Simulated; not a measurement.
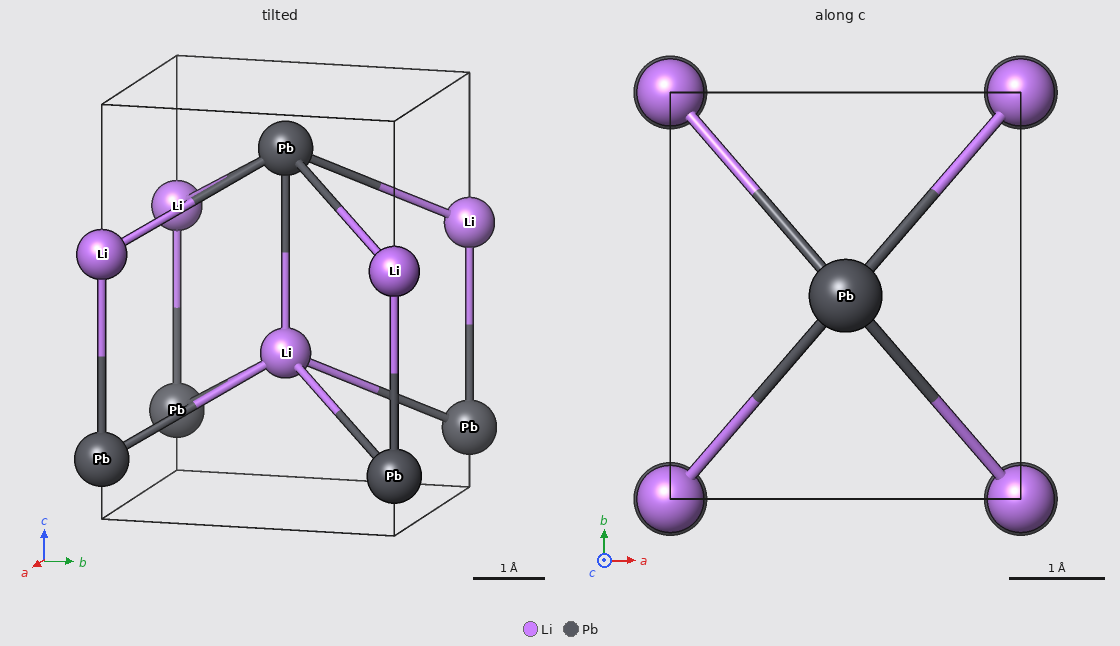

This ball-and-stick model is shown slightly off an axis and along the c axis. The parallelepiped is the conventional unit cell. Cell: a = 3.73 Å, b = 4.32 Å, c = 5.99 Å, α = 90.00°, β = 90.00°, γ = 90.00°.

The cell started as a structure type filled with these elements by a generator (whether the compound takes this form wasn't checked). Earlier steps of the study may have refined or changed the cell and positions. The program was used for an electronic-structure calculation on it.

Question: State composition, symmetry and coordination.

Answer: This is LiPb. The structure has Pmmn (No. 59) symmetry and a primitive orthorhombic lattice. One cell contains 2 Li, 2 Pb, 4 atoms in all. Within bonding distance, the neighbour counts come to Li 6 and Pb 10.

The calculation: DFT PBE, scalar-relativistic, plane waves, PAW, with an energy cutoff of 420 eV, a 12×12×8 k-point grid, Gaussian smearing of 0.1 eV, no spin polarisation.

Question: What does the calculation say: metal or gapped?

Answer: A metal: bands cross the Fermi level.

Question: What does a Bader analysis give?

Answer: Li +0.84 e; Pb -0.84 e.

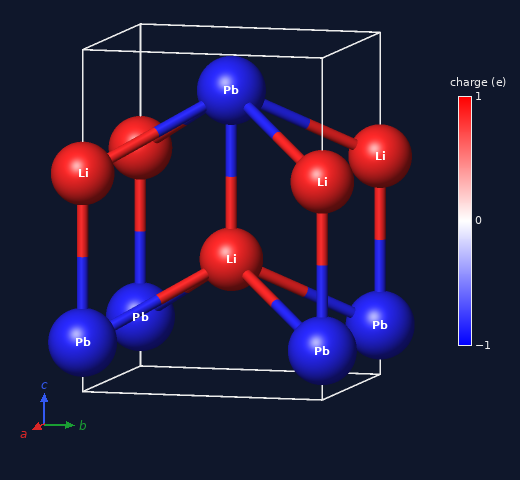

The atoms coloured by those charges. The run's cell of 4 atoms is drawn.

Question: Do the forces and the stress vanish for this geometry?

Answer: Yes. All forces vanish to within 0.01 eV/Å. The pressure is 0.0 GPa, close to zero.

Run time: the PBE single point behind this (4 atoms in its input) needed 63 s (wall time) on one thread of Intel Xeon 6975P-C (Granite Rapids), with a peak memory of 0.93 GiB. Command: `dft run input.yaml --threads 1 --pin off --max-ram 3072MiB --backend cpu --events-out ev --progress --plain --runs-dir out`. The host was shared, and the program was a development build.
